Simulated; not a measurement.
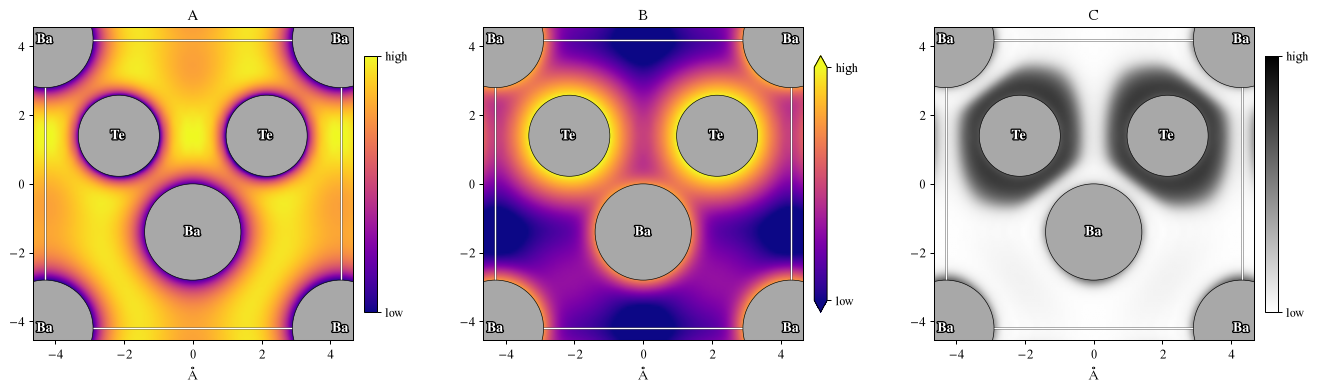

BaTe: 3 fields on the (110) plane of the conventional cell, with unlabelled colour scales. Grey discs cover the atomic cores.

Space group P6₃/mmc; started from the antiNiAs prototype, which need not be the ambient phase.

Theory: DFT r2SCAN, scalar-relativistic, plane waves, PAW.

The panels show electron localisation function, electrostatic potential energy of an electron and valence pseudo-density in some order. Assign them.

Answer. Panel A: electrostatic potential energy of an electron (low next to the atoms, rising into the space between them). Panel B: valence pseudo-density. Panel C: electron localisation function. From the grid: Ba–Te (3.53 Å): the density is about 0.13 e/Å³ at the midpoint; the ELF peaks at about 0.75 in the valence shell of Te, 1.3 Å from its nucleus, and drops to about 0.10 between the two atoms: no localised pair shows between them.

The r2SCAN single point behind this (4 atoms in its input) took 17 s of wall time on 2 threads of Arm Neoverse V1, with a peak memory of 0.87 GiB. The host was shared, and the program was a development build.
